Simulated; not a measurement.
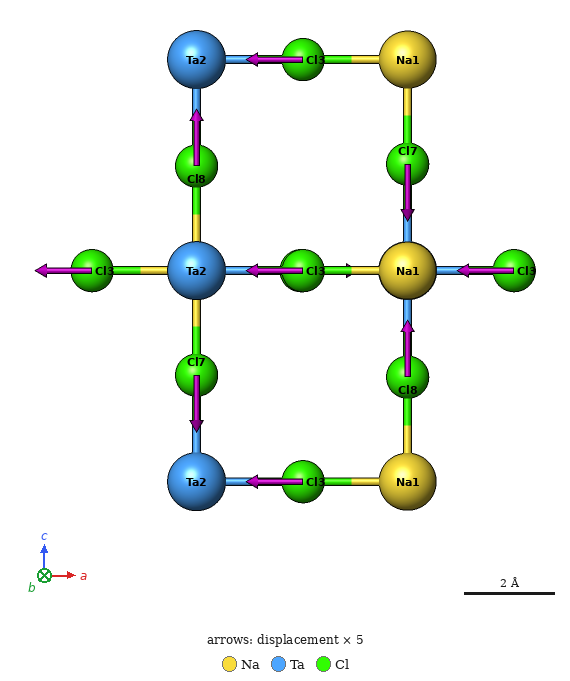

A relaxation of a crystal of NaTaCl₆ (built on the MgZrF6-225 type type). The starting structure is drawn; purple arrows show the displacements (the part carried along by the change of the cell is left out), 5 times their true length.

The picture is a ball-and-stick view of the atoms within 5.8 Å of the atom that moves most (axes of the conventional cell (4 times the calculation's cell)), seen along the b axis. Lengths and directions refer to the drawn axes.

Method: DFT, PBEsol, plane waves, PAW. Settings: plane-wave cutoff 420 eV; k-point mesh 4 × 4 × 4; occupations fermi dirac; smearing width 0.03 eV; no spin polarisation; cell and atoms relaxed; force threshold 0.01 eV/Å; at most 120 steps.

Atoms of which element are displaced furthest, and by how much?

Chlorine: up to 0.26 Å, against 0.00 Å for sodium.

What did the optimiser do to the structure, and how much energy did it gain?

The largest moves relative to the cell, 0.26 Å, are those of Cl atoms. Na and Ta stay in place. Cell: a = b = c 9.475 → 10.322 Å (+8.9 %). Volume +29.3 %. Some distances before and after: Cl–Na 2.346 → 2.816 Å, Cl–Ta 2.391 → 2.345 Å. The space group stays Fm-3m (No. 225). After 7 accepted moves (10 points after the start) the energy has fallen by 1.702 eV per cell of the calculation. Largest force component: 2.4 eV/Å at the start, under 0.0001 eV/Å at the end. The pressure goes from 3.19 to 0.01 GPa. The line search rejected the trial step at point 7 of the run, counted from 0. At 2 points the geometry stayed and the basis and grid were re-selected for the new cell (energy shift of 11.5 meV per cell of the calculation at most each time).

The PBEsol relaxation behind this (8 atoms in its input) took 13 s on 4 threads of Arm Neoverse V2, with a peak memory of 0.67 GiB. Launch command: `dft run input.yaml --threads 4 --pin off --max-ram 4608MiB --backend cpu --events-out ev --progress --plain --runs-dir out`. The host was shared, and the program was a development build.
